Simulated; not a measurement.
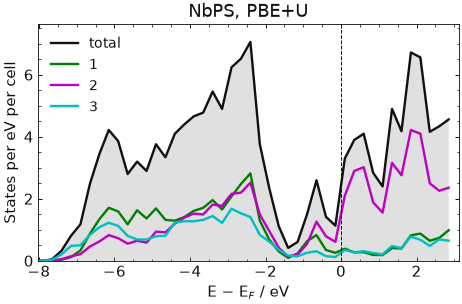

Density of states. Energies are counted from the Fermi level. The partial curves are projected on Löwdin-orthogonalised atomic shells.

System: NbPS, space group Immm, 6 atoms in the cell, a structure borrowed from another compound; a = 4.76 Å, b = 3.42 Å, c = 6.75 Å, α = 75.35°, β = 110.63°, γ = 90.00°.

Level of theory: DFT with PBE, PAW plane waves, Ueff = 2.18 eV on Nb d; intersite V = 0.37 eV between Nb d and S p, spin-polarised, 6×6×6 k mesh, Fermi-Dirac smearing of 0.094 eV.

> The numbered curves are projections. Which is which? The candidates: Nb 4d, P 3p, S 3p.

1 is S 3p; 2 is Nb 4d; 3 is P 3p.

> What is the density of states at the Fermi level?

It is a metal. The density of states at the Fermi level isn't well fixed here: it changes fast, and within 0.3 eV it runs from 1.1 to 3.8 per eV and cell.

The structure was built from a prototype or by substitution, so it need not be a known phase. The atoms aren't at rest in this cell (largest force 1.5 eV/Å), so the relaxed material can differ. The run started without moments.

Time and hardware: the run behind this (6 atoms in its input) needed 2.2 min (wall time) on one thread (processor not recorded). The program was a development build.
